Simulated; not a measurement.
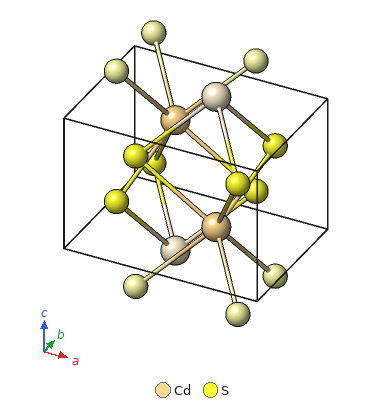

Shown here is a ball-and-stick view of the crystal, taken slightly off an axis. The frame is the conventional unit cell; atoms at its boundary are shown with their periodic copies. Atoms of adjacent cells appear where they bond to atoms in the box, in fainter colours. Cell: a = 7.10 Å, b = 7.10 Å, c = 3.52 Å, α = 90.00°, β = 90.00°, γ = 120.00°.

The model was built from a structure type filled with these elements by a generator (whether the compound takes this form wasn't checked). Earlier steps of the study may have refined or changed the cell and positions. A calculation with the program used it as input.

What can be read from this drawing?

Composition: CdS$_{3}$. Space group P6_3/mmc (No. 194), lattice primitive hexagonal. Counting shared atoms by their share gives 2 Cd, 6 S, or 8 atoms. Around each Cd lie six S in a trigonal prismatic arrangement at about 2.8 Å. Each S has two Cd in a bent arrangement at about 2.8 Å. The bonds build CdS3 chains along [001].

Run with DFT PBE, scalar-relativistic, plane waves, PAW and these settings: a 420 eV plane-wave basis, a 6×6×10 grid in reciprocal space, Gaussian smearing of 0.1 eV, no spin polarisation.

Metal or not?

No gap: in this calculation bands cross the Fermi level.

Give the Bader charge of each element.

Cd +0.79 e; S -0.26 e.

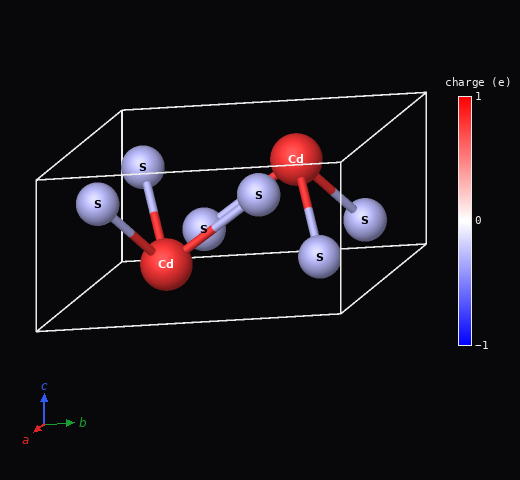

The atoms coloured by those charges. The run's cell of 8 atoms is drawn.

Is the structure relaxed at this level of theory?

Yes. All forces vanish to within 0.01 eV/Å. The pressure is 0.0 GPa, close to zero.

The PBE single point behind this (8 atoms in its input) took 3.4 min of wall time on one thread of Arm Neoverse N1, with a peak memory of 0.82 GiB. Command: `dft run input.yaml --threads 1 --pin off --max-ram 2560MiB --backend cpu --events-out ev --progress --plain --runs-dir out`. The host was shared, and the program was a development build.
